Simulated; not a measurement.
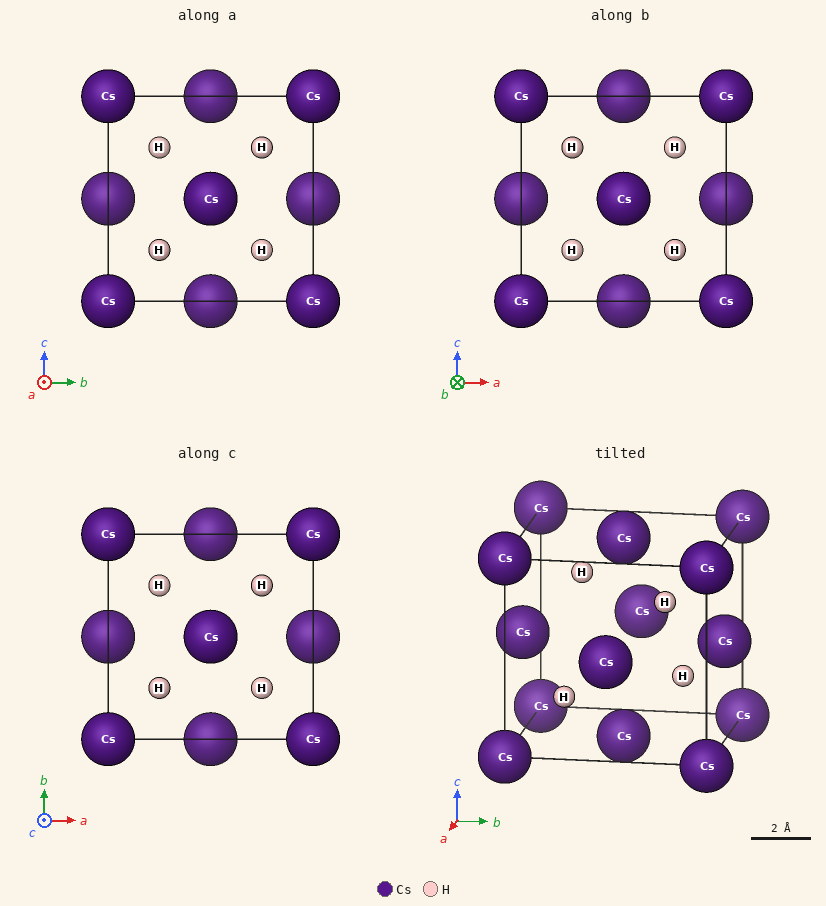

This spheres-only model is shown along the a axis, along the b axis, along the c axis and slightly off an axis. Lines trace the edges of the conventional unit cell.

Lattice parameters: a = 6.990 Å, b = 6.990 Å, c = 6.990 Å, α = 90.00°, β = 90.00°, γ = 90.00°. Put a along x and b in the xy plane.

> Transcribe the picture into a POSCAR file.

```
Cs H
1.0
     6.990    0.000    0.000
     0.000    6.990    0.000
     0.000    0.000    6.990
Cs H
4 4
Direct
  0.0000 0.0000 0.0000
  0.0000 0.5000 0.5000
  0.5000 0.0000 0.5000
  0.5000 0.5000 0.0000
  0.2500 0.2500 0.7500
  0.2500 0.7500 0.2500
  0.7500 0.2500 0.2500
  0.7500 0.7500 0.7500
```

Provenance: a structure type filled with these elements by a generator (whether the compound takes this form wasn't checked). Earlier steps of the study may have refined or changed the cell and positions. It was the input of a calculation with the program.

Cost: the run behind this (2 atoms in its input) took 76 s of wall time on 2 threads of Intel Xeon Platinum 8375C (Ice Lake). The host was shared with other jobs. The program was a development build.
